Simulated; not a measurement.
System: MgS, space group F-43m (No. 216) (cell built by us, not taken from a database).

Input file:
```
crystal:
  lattice:
    - [0.0, 2.8173, 2.8173]
    - [2.8173, 0.0, 2.8173]
    - [2.8173, 2.8173, 0.0]
  atoms:
    - { symbol: Mg, position: [0.0, 0.0, 0.0] }
    - { symbol: S, position: [0.25, 0.25, 0.25] }
basis:
  ecutwfc: 500
kpoints:
  mp_grid: { grid: [8, 8, 8] }
hamiltonian:
  xc: r2scan
  dispersion: d3bj
scf:
  occupations: { method: fixed }
output:
  eigenvalues: true
phonons:
  method: dfpt
  dielectric: true
  rigid_motions: translations
  eigenvectors: true
```

Run as:
```bash
dft run input.yaml --threads 1 --pin off --max-ram 2560MiB --backend cpu --events-out ev --progress --plain --runs-dir out
```

Calculation: optical phonons of an insulator on the approach to the zone centre along x, y and z with the field of polar modes, imaginary frequencies are negative; plane waves with PAW datasets. Level: r2SCAN with D3(BJ), no spin polarisation.

```json
{"setting": "wave cutoff", "value": "500 eV"}
{"setting": "k mesh", "value": "8×8×8"}
{"setting": "occupations", "value": "fixed"}
{"setting": "pressure", "value": "-0.1 GPa"}
```

Describe the result: the polar optical modes, transverse and longitudinal, approaching the zone centre along x.

The transverse (TO, twofold) lines lie at 343.7 and the longitudinal (LO) ones at 439.4 cm⁻¹, the same along x, y and z by the cubic symmetry.

```csv
at,frequency (cm⁻¹),degeneracy,dipole strength ((D/Å)²/amu)
x,343.7,2,11.8
x,439.4,1,5.92
```

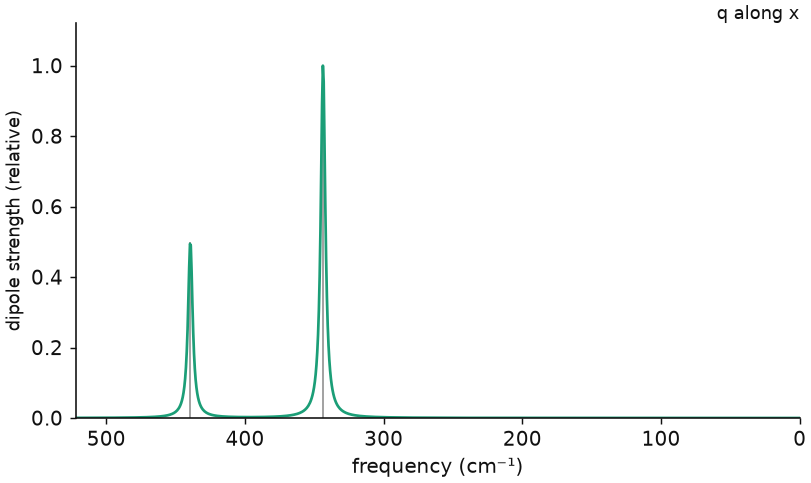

Lines are broadened by Lorentzians of 4 cm⁻¹ full width; the spectrum is scaled to its strongest line.

Keep in mind: dispersion damping borrowed.

The r2SCAN+D3(BJ) phonon run behind this took 5.5 min of wall time on one thread of Intel Xeon at 2.5 GHz (Skylake/Cascade Lake), with a peak memory of 1.6 GiB. The host was shared, and the program was a development build.
